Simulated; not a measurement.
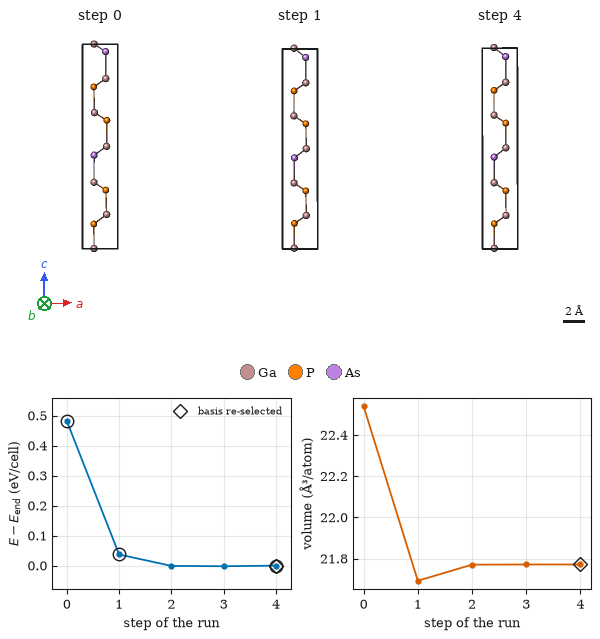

Frames of a relaxation of crystalline Ga3AsP2 (a generated structure, set up in P1) (coarse preliminary run), marked on the history of the run. Style: ball-and-stick. Shown: the cell of the calculation, along the b axis.

All numbers below come from DFT PBE, scalar-relativistic, plane waves, PAW. (plane-wave cutoff 420 eV; k-point mesh 6 × 6 × 1; occupations gaussian; smearing width 0.1 eV; no spin polarisation; cell and atoms relaxed; force threshold 0.025 eV/Å; at most 60 steps)

> Describe the path.

The atom that moves furthest relative to the cell is an As atom (0.14 Å along [2 0 −1]). Largest moves by element: As 0.14 Å, P 0.13 Å, Ga 0.09 Å. The drawn cell changes as follows: a 3.962 → 3.937 Å (−0.6 %), b 4.003 → 3.938 Å (−1.6 %), c 19.823 → 19.460 Å (−1.8 %), α 89.5° → 90.0°, γ 120.6° → 120.0°; the volume changes by −3.4 %. Near-neighbour distances that change, for instance: Ga–P 2.576 → 2.405 Å, As–Ga 2.633 → 2.486 Å, Ga–P 2.513 → 2.391 Å, Ga–P 2.499 → 2.399 Å. Bond angles that change, for instance: P–Ga–P 114.8° → 109.1°, P–Ga–P 104.5° → 109.9°, Ga–P–Ga 104.5° → 109.9°. The space group (tolerance 0.01 Å) goes from P1 (No. 1) to P6_3mc (No. 186). After 3 accepted moves (4 points after the start) the energy has fallen by 0.482 eV per cell of the calculation. The largest force component goes from 1.3 to 0.0073 eV/Å. The pressure goes from −1.65 to 0.00 GPa. The SCF was repeated once at an unchanged geometry on a basis and grid sized afresh for the cell, which shifted the energy by 1.9 meV per cell of the calculation at most. Energy changes below include the shifts from bases selected anew. From step 0 to 1: a P atom moves most (0.15 Å), volume −3.8 %, energy −0.445 eV per cell of the calculation. From step 1 to 4: a Ga atom moves most (0.06 Å), volume +0.4 %, energy −37.2 meV per cell of the calculation.

```json
{"step": "0", "E − E(0), meV/atom": "0.00", "largest force component, eV/Å": "1.3102", "pressure, GPa": "-1.65", "volume, Å³/atom": "22.538", "note": ""}
{"step": "1", "E − E(0), meV/atom": "-37.08", "largest force component, eV/Å": "0.3019", "pressure, GPa": "0.28", "volume, Å³/atom": "21.693", "note": ""}
{"step": "2", "E − E(0), meV/atom": "-40.25", "largest force component, eV/Å": "0.0818", "pressure, GPa": "-0.01", "volume, Å³/atom": "21.771", "note": ""}
{"step": "3", "E − E(0), meV/atom": "-40.34", "largest force component, eV/Å": "0.0073", "pressure, GPa": "0.00", "volume, Å³/atom": "21.772", "note": ""}
{"step": "4", "E − E(0), meV/atom": "-40.18", "largest force component, eV/Å": "0.0073", "pressure, GPa": "0.00", "volume, Å³/atom": "21.772", "note": "same geometry, new basis"}
```

The PBE cell relaxation behind this (12 atoms in its input) took 44 s of wall time on 4 threads of Intel Xeon Platinum 8375C (Ice Lake), with a peak memory of 0.99 GiB. Launch command: `dft run input.yaml --threads 4 --pin off --max-ram 8192MiB --backend cpu --events-out ev --progress --plain --runs-dir out`. The host was shared, and the program was a development build.
